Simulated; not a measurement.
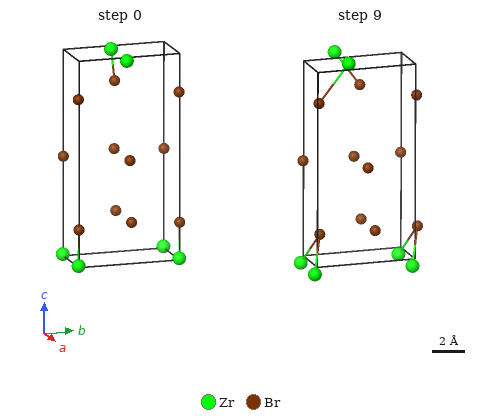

The structure of a crystal of ZrBr₃ (a generated structure, set up in P1) (coarse preliminary run) before (left) and after (right) a relaxation, at one scale.

Style: ball-and-stick. Shown: the cell of the calculation, slightly off an axis.

Method: DFT PBE, scalar-relativistic, plane waves, PAW. Settings: plane-wave cutoff 420 eV; k-point mesh 6 × 4 × 2; occupations gaussian; smearing width 0.2 eV; no spin polarisation; cell and atoms relaxed; force threshold 0.025 eV/Å; at most 60 steps.

Q: Summarise the run.

A: The run was cut off at its time limit before the relaxation converged, so the last structure is only a point on the way. A Zr atom moves most relative to the cell: 1.12 Å roughly along [−3 −3 1]. By element the largest moves are Zr 1.12 Å, Br 0.73 Å. Cell: a 3.402 → 3.439 Å (+1.1 %), b 6.811 → 6.705 Å (−1.6 %), c 13.491 → 12.767 Å (−5.4 %), α 90.4° → 90.5°, β 89.9° → 88.7°, γ 92.9° → 97.2°. Volume −6.5 %. Near-neighbour distances that change, for instance: Br–Zr 4.242 → 2.700 Å, Br–Zr 4.183 → 2.697 Å, Zr–Zr 4.617 → 3.162 Å, Br–Zr 4.093 → 2.966 Å. New near contacts form: Br–Zr (4.08 → 3.12 Å), Br–Zr (4.09 → 2.97 Å), Br–Zr (4.18 → 2.70 Å), Br–Zr (4.24 → 2.70 Å). Among the angles between lasting bonds that change: Br–Zr–Br 176.6° → 101.9°, Br–Zr–Br 167.7° → 99.0°, Zr–Zr–Br 90.0° → 114.4°. The space group stays P1 (No. 1). Over 9 geometry steps the energy falls by 665 meV per atom. Largest force component: 11 eV/Å at the start, 0.93 eV/Å at the end. Pressure: 2.80 GPa at the start and −1.70 GPa at the end.

Run time: the PBE cell relaxation behind this (8 atoms in its input) was stopped at its time limit after 6.4 min of wall time on one thread of Arm Neoverse V1, with a peak memory of 0.59 GiB. Launch command: `dft run input.yaml --threads 1 --pin off --max-ram 2048MiB --backend cpu --events-out ev --progress --plain --runs-dir out`. The host was shared, and the program was a development build.
